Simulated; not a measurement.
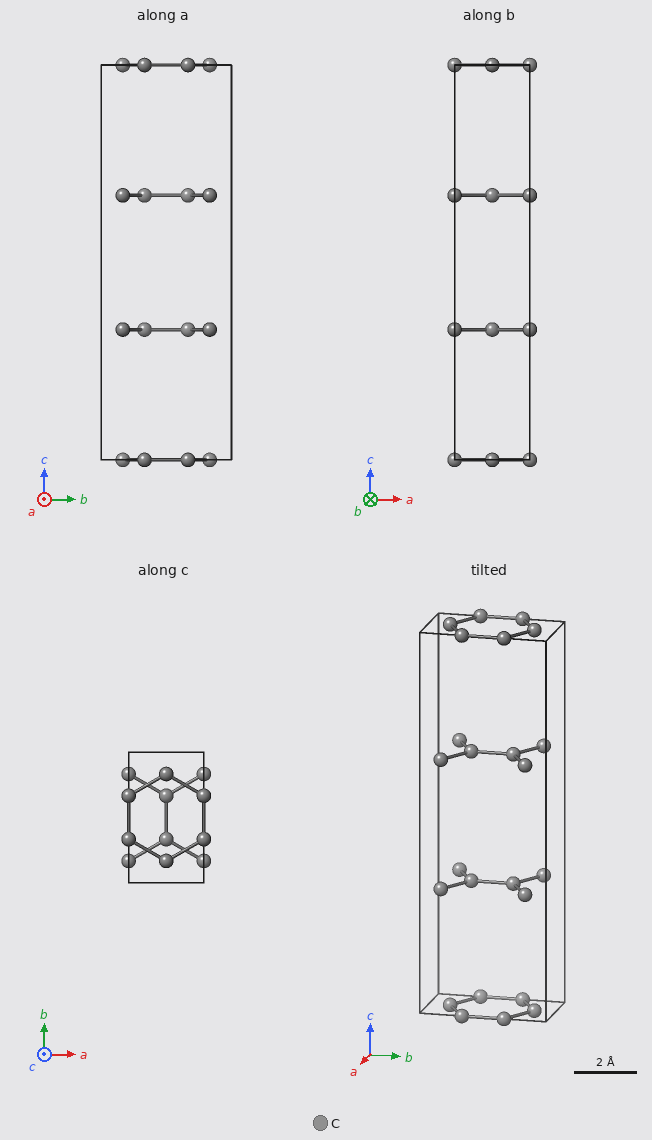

Ball-and-stick drawing of the structure, looking along the a axis, along the b axis, along the c axis and slightly off an axis. The conventional unit cell is outlined; an atom on or near a face, edge or corner is repeated at each equivalent position.

Lattice parameters: a = 2.4666 Å, b = 4.2721 Å, c = 12.9376 Å, α = 90.000°, β = 90.000°, γ = 90.000°.

> Reconstruct the structure as a CIF with its space group and independent sites, with free fractional coordinates to two decimals.

```cif
data_structure
_symmetry_space_group_name_H-M 'C m m m'
_symmetry_Int_Tables_number 65
_cell_length_a 2.4666
_cell_length_b 4.2721
_cell_length_c 12.9376
_cell_angle_alpha 90.000
_cell_angle_beta 90.000
_cell_angle_gamma 90.000
_cell_volume 136.33
loop_
_atom_site_label
_atom_site_type_symbol
_atom_site_symmetry_multiplicity
_atom_site_Wyckoff_symbol
_atom_site_fract_x
_atom_site_fract_y
_atom_site_fract_z
_atom_site_occupancy
C1 C 8 n 0.50 0.3333 0.67 1
C2 C 4 i 0.50 0.1667 0.00 1
```

Provenance: a structure type filled with this element by a generator (whether the element takes this form wasn't checked). Earlier steps of the study may have refined or changed the cell and positions. It was the input of a calculation with the program.

The r2SCAN single point behind this (6 atoms in its input) took 2.4 min on one thread of Arm Neoverse V1, with a peak memory of 0.9 GiB. The command was `dft run input.yaml --threads 1 --pin off --max-ram 2560MiB --backend cpu --events-out ev --progress --plain --runs-dir out`. The host was shared, so the time is rough. The program was a development build.
